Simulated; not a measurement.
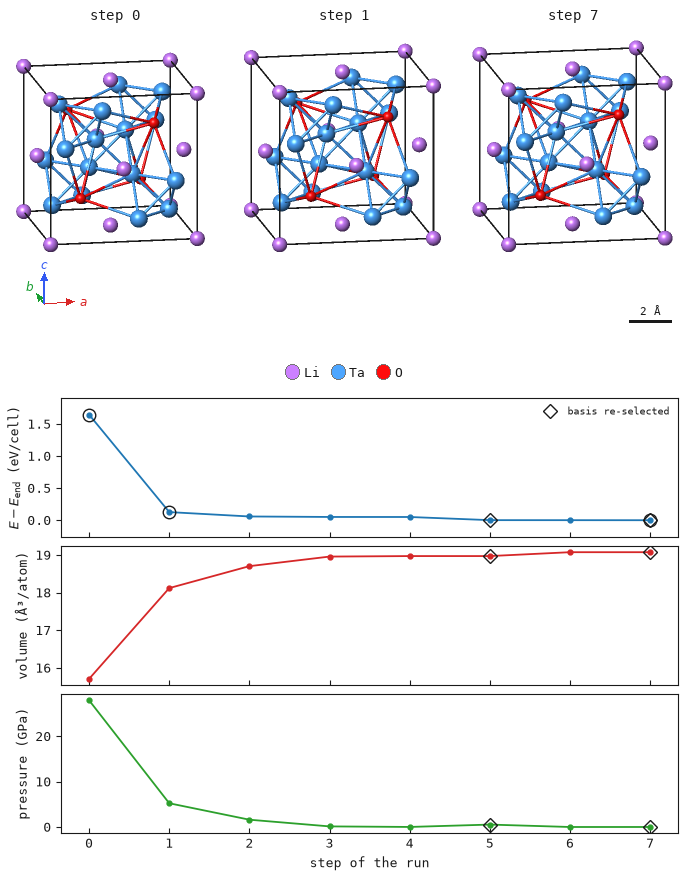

Frames of a relaxation of solid LiTa$_{4}$O (a generated structure, set up in F-43m) (coarse preliminary run), marked on the history of the run. A ball-and-stick model of the conventional cell (4 times the calculation's cell), seen slightly off an axis. Lengths and directions refer to the drawn axes.

Theory: DFT PBE, scalar-relativistic, plane waves, PAW. (plane-wave cutoff 420 eV; k-point mesh 4 × 4 × 4; occupations gaussian; smearing width 0.1 eV; no spin polarisation; cell and atoms relaxed; force threshold 0.04 eV/Å; at most 70 steps)

### What happens along the run?

Over 5 accepted moves (7 points after the start) the energy falls by 1.645 eV per cell of the calculation. The largest force component goes from 1.3 to 0.00029 eV/Å. Pressure: 27.93 GPa at the start and 0.00 GPa at the end. The SCF was repeated twice at an unchanged geometry on a basis and grid sized afresh for the cell, which shifted the energy by 49.1 meV per cell of the calculation at most. The largest moves relative to the cell, 0.047 Å, are those of Ta atoms. O and Li stay in place. The volume changes by +21.4 %, with a = b = c 7.224 → 7.707 Å (+6.7 %). Near-neighbour distances that change, for instance: Ta–Ta 2.541 → 2.788 Å, O–Ta 2.993 → 3.202 Å, Ta–Ta 2.567 → 2.662 Å. The space group stays F-43m (No. 216). Energy changes below include the shifts from bases selected anew. From step 0 to 1: Ta atoms move most (0.05 Å), volume +15.4 %, energy −1.519 eV per cell of the calculation. From step 1 to 7: volume +5.3 %, energy −0.126 eV per cell of the calculation.

```csv
step,"E − E(0), meV/atom","largest force component, eV/Å","pressure, GPa","volume, Å³/atom",note
0,0.00,1.2687,27.93,15.707,
1,-253.09,0.1040,5.23,18.120,
2,-264.45,0.1126,1.61,18.703,
3,-265.72,0.0572,0.13,18.958,
4,-265.80,0.0084,0.01,18.971,
5,-273.99,0.0088,0.53,18.971,"same geometry, new basis"
6,-274.06,0.0003,0.00,19.074,
7,-274.17,0.0003,0.00,19.074,"same geometry, new basis"
```

Time and hardware: the PBE cell relaxation behind this (6 atoms in its input) took 23 s of wall time on one thread of Arm Neoverse V2, with a peak memory of 0.35 GiB. Launch command: `dft run input.yaml --threads 1 --pin off --max-ram 2560MiB --backend cpu --events-out ev --progress --plain --runs-dir out`. The host was shared with other jobs. The program was a development build.
